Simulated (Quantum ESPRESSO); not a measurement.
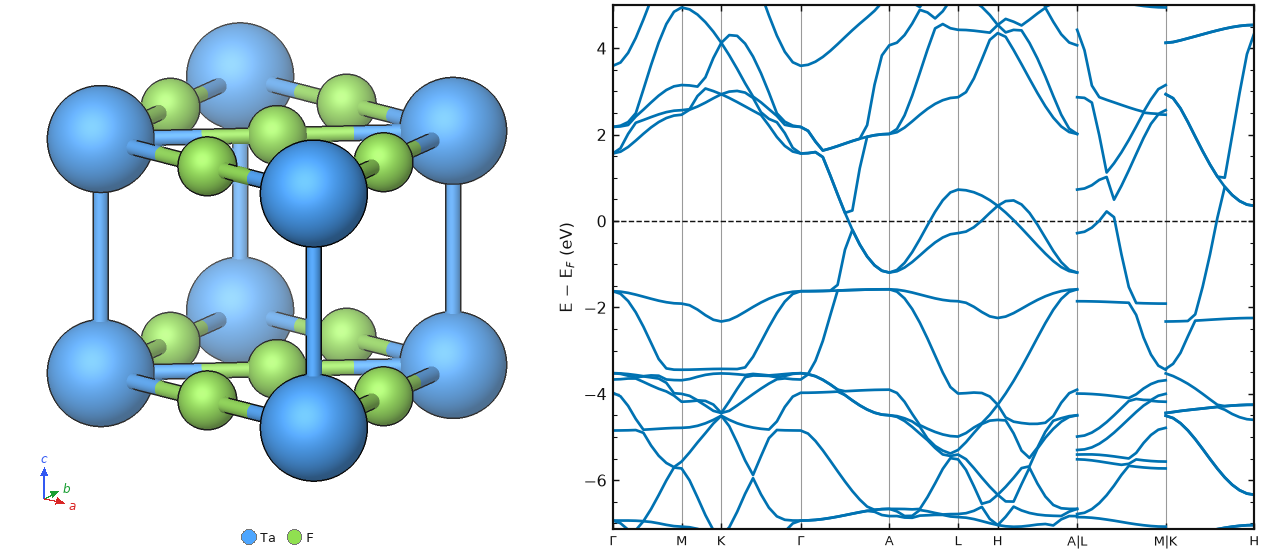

Band structure, beside the structure. Energies are counted from the Fermi level.

System: TaF3, space group P6/mmm, 4 atoms in the cell.

```xyz
4
Lattice="4.3319 0.0000 0.0000 -2.1660 3.7516 0.0000 0.0000 0.0000 2.9110" Properties=species:S:1:pos:R:3 pbc="T T T"
Ta    0.0000    0.0000    0.0000
F     2.1660    0.0000    0.0000
F    -1.0830    1.8758    0.0000
F     1.0830    1.8758    0.0000
```

Quantum ESPRESSO 7.5; PBE, GBRV 1.5 PBE, no spin polarisation, no spin-orbit coupling, 6×6×7 k mesh, 762 eV cutoff, Fermi-Dirac smearing of 0.05 eV.

> Does this material conduct, going by its bands?

A metal: bands cross the Fermi level along this path.

> Which levels at M lie nearest to the Fermi level?

At M the nearest levels lie 1.91 eV below and 2.46 eV above the Fermi level.

The k mesh is coarse. Spin-orbit coupling is left out, which matters for Ta. The cell was built by a generator and needn't be a form met in nature. Bands are joined in order of energy, so crossings between the computed points show as kinks or gaps.

The Quantum ESPRESSO run behind this (4 atoms in its input) needed 4.4 min (wall time) on one thread of Arm Neoverse V2. The host was shared with other jobs.
